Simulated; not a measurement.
MoSe₂

```
CELL_PARAMETERS angstrom
3.29000 0.00000 0.00000
-1.64500 2.84922 0.00000
0.00000 0.00000 19.34000
ATOMIC_POSITIONS crystal
Se 0.66667 0.33333 0.41353
Mo 0.33333 0.66667 0.50000
Se 0.66667 0.33333 0.58647
```

Level of theory: DFT HSE06, spin-orbit coupling, plane waves, PAW.

What can the converged valence pseudo-density and electron localisation function tell about the bonding?

Mo–Se (2.53 Å): ρ at the midpoint is about 0.54 e/Å³; the ELF is about 0.50 at the midpoint.

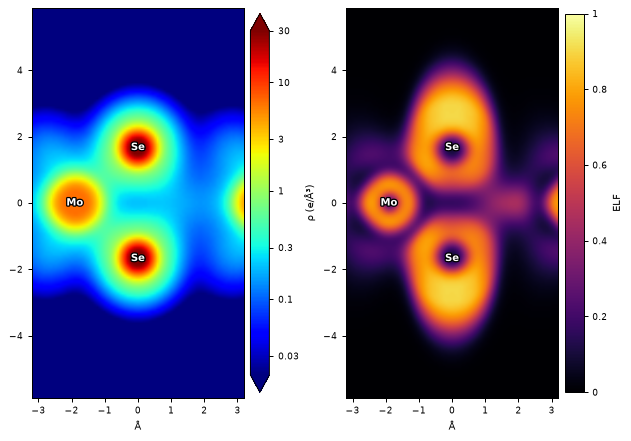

Computed valence pseudo-density and electron localisation function on the (110) plane of the calculation cell, a cut from vacuum to vacuum, in this order. 

Core electrons are frozen (PAW), and the valence fields are smoothed inside the atomic spheres.

The HSE06 single point with spin-orbit coupling behind this (3 atoms in its input) took 12 min of wall time on 4 threads of Intel Xeon at 2.5 GHz (Skylake/Cascade Lake), with a peak memory of 10 GiB. The host was shared with other jobs. The program was a development build.
